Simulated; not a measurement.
**Run report: MgS, phonon calculation (part 2 of 2)**

Continued. System: MgS (Fm-3m, 2 atoms in the cell). Method: DFT PBE, scalar-relativistic, plane waves, PAW, no spin polarisation; cutoff 420 eV, 8×8×8 k-mesh, fixed occupations. The structure was made by a generator, so it may or may not be a known phase.

Geometry of the input (Å; fractional positions):
```
0.0000  2.6149  2.6149
2.6149  0.0000  2.6149
2.6149  2.6149  0.0000
Mg 0.5000  0.5000  0.5000
S  0.0000  0.0000  0.0000
```

### What the program printed, continued
```
--- Phonons (arbitrary-q DFPT): 8 irreducible q on the 4×4×4 mesh ---
  q = [0.0000, 0.0000, 0.0000] (star 1, of the zone-centre solve; hermiticity 2.54e-6, symmetrization 3.35e-14): -0.00 -0.00 0.00 223.71 223.71 223.71
  q = [0.0000, 0.0000, 0.2500] (star 8, 2 solved perturbations on 288 of 512 k-point pairs; hermiticity 5.67e-7, symmetrization 3.10e-13): 109.76 109.76 190.93 215.57 215.57 380.64
  q = [0.0000, 0.0000, -0.5000] (star 4, 2 solved perturbations on 150 of 512 k-point pairs; hermiticity 3.69e-12, symmetrization 1.96e-12): 168.91 168.91 192.53 192.53 290.52 355.17
  q = [0.0000, 0.2500, 0.2500] (star 6, 4 solved perturbations in 528 linear systems a pass and spin channel, the states on 164 of 512 k-point pairs; hermiticity 9.99e-7, symmetrization 1.47e-13): 107.75 107.75 205.08 238.15 238.15 307.53
  q = [0.0000, 0.2500, -0.5000] (star 24, 4 solved perturbations in 1600 linear systems a pass and spin channel, the states on 512 of 512 k-point pairs; hermiticity 3.26e-7, symmetrization 7.91e-13): 147.95 178.71 220.29 226.93 261.30 293.67
  q = [0.0000, 0.2500, -0.2500] (star 12, 4 solved perturbations in 904 linear systems a pass and spin channel, the states on 288 of 512 k-point pairs; hermiticity 1.32e-6, symmetrization 1.54e-13): 155.12 170.56 190.10 249.20 256.55 313.97
  q = [0.0000, -0.5000, -0.5000] (star 3, 4 solved perturbations in 308 linear systems a pass and spin channel, the states on 95 of 512 k-point pairs; hermiticity 6.36e-7, symmetrization 3.23e-12): 125.71 125.71 181.94 252.40 252.40 292.13
  q = [0.2500, -0.5000, -0.2500] (star 6, 4 solved perturbations in 502 linear systems a pass and spin channel, the states on 164 of 512 k-point pairs; hermiticity 4.47e-7, symmetrization 1.75e-12): 168.74 168.74 224.82 228.77 273.71 273.71
  sum rule: each row above includes the acoustic sum rule's correction from the zone centre's row sums; it moved no ω² by more than (0.99 cm⁻¹)²
  mesh force constants: q→R imaginary residual 3.01e-18; ASR residual 1.166e-4 → 0.000e0 eV/Å²; symmetrization residual 5.329e-15 eV/Å²
  interpolated dispersion: 51 rows × 6 modes
  density of states and harmonic sums: on the 20×20×20 q-mesh, interpolated from the force constants of a 4×4×4 supercell (with the dipole–dipole term)
  largest difference from the sums on the solved wave vectors: F 9.37e-3 eV, S 1.34e-5 and C_V 3.98e-6 eV/K
  zero-point energy: 0.080504 eV/cell   skipped modes (ω ≤ 0): 3   left out of the sums: 6.25e-5 of the cell's modes: C_V's classical limit lies that fraction below 3 k_B per atom; for a crystal, a wire or a layer, F and S can be off by more, and a phonons.interpolated_qmesh denser along its periods is the remedy for the sampling
```

### File optical_modes.tsv
```
# format = dft-optical-modes/1
# cell_volume_ang3 = 3.575897337191269e1
# eps_inf = 5.414330888783853e0 6.938893903907228e-18 -5.204170427930421e-18 6.938893903907228e-18 5.414330888783853e0 0e0 -5.204170427930421e-18 0e0 5.414330888783853e0
# One row of degenerate optical modes each, rigid motions of the cell and of its bodies left out; wavenumber_inv_cm is that of the modes' mean omega^2, negative where that is. nan stands for what is not given.
# A row whose q is 0 0 0 is without the LO-TO term; the others hold that term of the approach to the zone centre along q, a Cartesian unit vector.
# oscillator_strength: the sum of Re conj(p) p^T over the row's modes, p that of Z* e/sqrt(mass) over the atoms, about the cell's centre of mass, e the mode's unit eigenvector; ir_intensity: its trace, 23.0708 in its unit to 1 in that of the other. The rows at q 0 0 0 hold the undamped dielectric function at nu cm^-1, of a cell of V A^3: eps_inf + (4.92064e7/V) sum oscillator_strength/(nu_row |nu_row| - nu^2). That is of the vibrations: a cell of net charge Q e and mass M amu holds -(4.92064e7/V) Q^2/(M nu^2) besides, of its free fall, and where the turns of a body are left out the sum lacks their strength.
# q_x	q_y	q_z	wavenumber_inv_cm	degeneracy	ir_intensity[(D/angstrom)^2/amu]	oscillator_strength_xx[e^2/amu]	oscillator_strength_xy[e^2/amu]	oscillator_strength_xz[e^2/amu]	oscillator_strength_yy[e^2/amu]	oscillator_strength_yz[e^2/amu]	oscillator_strength_zz[e^2/amu]
0e0	0e0	0e0	2.2371402351000555e2	3	2.754120058168381e1	3.979233463380665e-1	-4.1694348399269646e-18	-2.1007436437765274e-19	3.9792334633806636e-1	2.7755575615628914e-17	3.979233463380659e-1
1e0	0e0	0e0	2.2371402351000552e2	2	1.83608003877892e1	2.8891211089295054e-35	-3.384607936275507e-18	2.0227830855677372e-19	3.9792334633806625e-1	1.0408340855860843e-17	3.97923346338066e-1
1e0	0e0	0e0	3.8881951830518125e2	1	9.18040019389461e0	3.979233463380665e-1	-7.848269036514555e-19	-4.1235267293442636e-19	1.5479194029792648e-36	8.132859619565586e-37	4.273052296150235e-37
0e0	1e0	0e0	2.2371402351000552e2	2	1.8360800387789205e1	3.979233463380665e-1	-7.848269036514555e-19	-2.1007436437765264e-19	1.5479194029792648e-36	-6.408237274265482e-32	3.979233463380659e-1
0e0	1e0	0e0	3.8881951830518125e2	1	9.18040019389461e0	2.878838597363115e-35	-3.3846079362755095e-18	5.840336437784489e-36	3.979233463380665e-1	-6.86639712137746e-19	1.1848364732137463e-36
0e0	0e0	1e0	2.2371402351000555e2	2	1.836080038778922e1	3.979233463380665e-1	-4.1694348399269646e-18	-4.1235267293442747e-19	3.979233463380665e-1	1.3135794181523607e-16	4.3362821185169426e-32
0e0	0e0	1e0	3.8881951830518113e2	1	9.180400193894597e0	1.0282511566393072e-37	-8.958026742040911e-35	2.0227830855677526e-19	7.804148100683255e-32	-1.7622294764138246e-16	3.979233463380659e-1
```

### File phthermo.tsv
```
# format = dft-phthermo/1
# interpolated_qmesh = 20 20 20
# force_constants_supercell = 4 4 4
# non_analytic_term = included (the dipole-dipole term of the run's Born effective charges and high-frequency dielectric tensor (where they are solved with the displacements' responses and are means over more operations than the force constants, of those that the k mesh gives, averaged as the force constants are; where they are of points inside a basis, what they differ from the k mesh's own by stays in what lies between the sampled wave vectors) is in the interpolated dynamical matrix, and no dipole-quadrupole or higher term is, so what lies between sampled wave vectors stays as converged as the mesh, the term itself as its tensors are in theirs, and near GAMMA the transverse optical and acoustic branches of a crystal with a site that is no centre of inversion can stay off; a row of a path at GAMMA holds the limit along its piece of the path (the whole path, where it does not jump; a piece that never leaves GAMMA stands at zero macroscopic field), a row of a mesh at GAMMA stands at zero macroscopic field with that point's weight, and on a cell with vacuum the term is the periodic stack's, or with phonons.isolated the sheet's or wire's own, and can move a branch further from a solve)
# zero_point_energy_ev = 8.0503527607e-2
# n_skipped_modes = 3
# share_of_modes_left_out = 6.2500000000e-5
# rigid_motions_known_by = declared
# t_k	f_vib_ev	s_ev_per_k	c_v_ev_per_k
0.0000	8.0503527607e-2	0.0000000000e0	0.0000000000e0
100.0000	7.6865910251e-2	1.2578117435e-4	2.5203580603e-4
200.0000	5.1935477960e-2	3.6474482026e-4	4.2046544267e-4
300.0000	5.9333774758e-3	5.4638035051e-4	4.7023085076e-4
400.0000	-5.5906042185e-2	6.8471753027e-4	4.8984235782e-4
500.0000	-1.3008739491e-1	7.9515768598e-4	4.9935736335e-4
600.0000	-2.1431187145e-1	8.8671155824e-4	5.0464845508e-4
700.0000	-3.0698178508e-1	9.6476502668e-4	5.0788163467e-4
800.0000	-4.0692982196e-1	1.0327305699e-3	5.0999760984e-4
900.0000	-5.1326839661e-1	1.0928888501e-3	5.1145636486e-4
1000.0000	-6.2530093748e-1	1.1468332451e-3	5.1250384860e-4
```

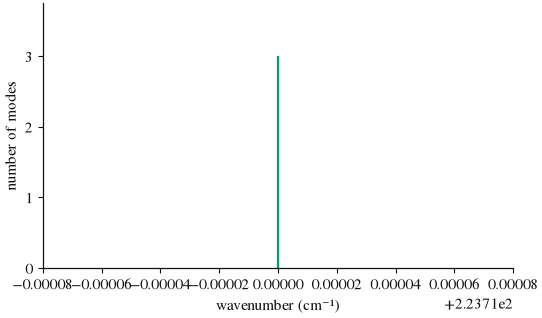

*Optical phonons at the zone centre (no LO–TO term); neighbouring modes closer than 3 cm⁻¹ are counted in one stick.*

3 modes from 224 to 224 cm⁻¹, none imaginary.

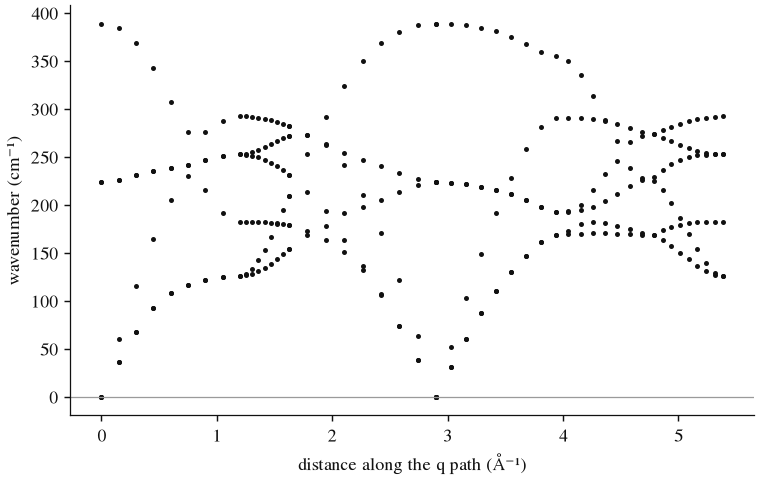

*Phonon frequencies along the path of the input (imaginary ones negative).*

The highest is 389 cm⁻¹; no branch is clearly imaginary on this path.

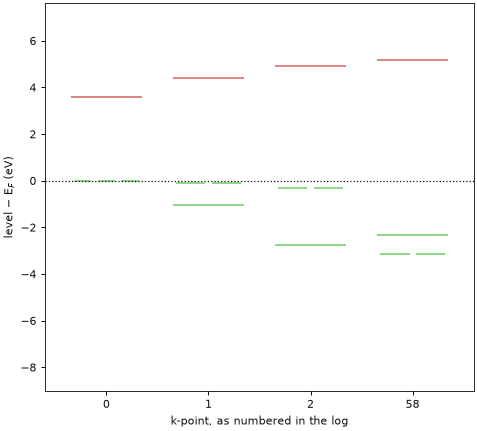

*Kohn–Sham levels near the Fermi level (dotted) at the few k-points that the log prints; levels within 0.02 eV of each other stand side by side.*

Among these points the highest filled and lowest empty levels are 3.60 eV apart; the gap on the full mesh, 2.76 eV, has an edge at a point that isn't printed.

### Results in brief

```json
{"quantity": "outcome", "value": "converged"}
{"quantity": "space group (tolerance 0.01 Å)", "value": "Fm-3m (225)"}
{"quantity": "electrons treated", "value": "16"}
{"quantity": "free energy", "value": "−2828.7488 eV"}
{"quantity": "Fermi energy", "value": "6.214 eV"}
{"quantity": "gap on the k-point mesh", "value": "2.76 eV"}
{"quantity": "ε∞ (xx, yy, zz)", "value": "5.41, 5.41, 5.41"}
{"quantity": "Born charges (mean of the diagonal)", "value": "Mg1 (2.35 e); S2 (−2.35 e)"}
{"quantity": "hardware", "value": "1 thread of Arm Neoverse V1, 24 GiB of memory available, shared host"}
{"quantity": "wall time", "value": "3.5 min"}
{"quantity": "peak memory", "value": "0.72 GiB"}
```
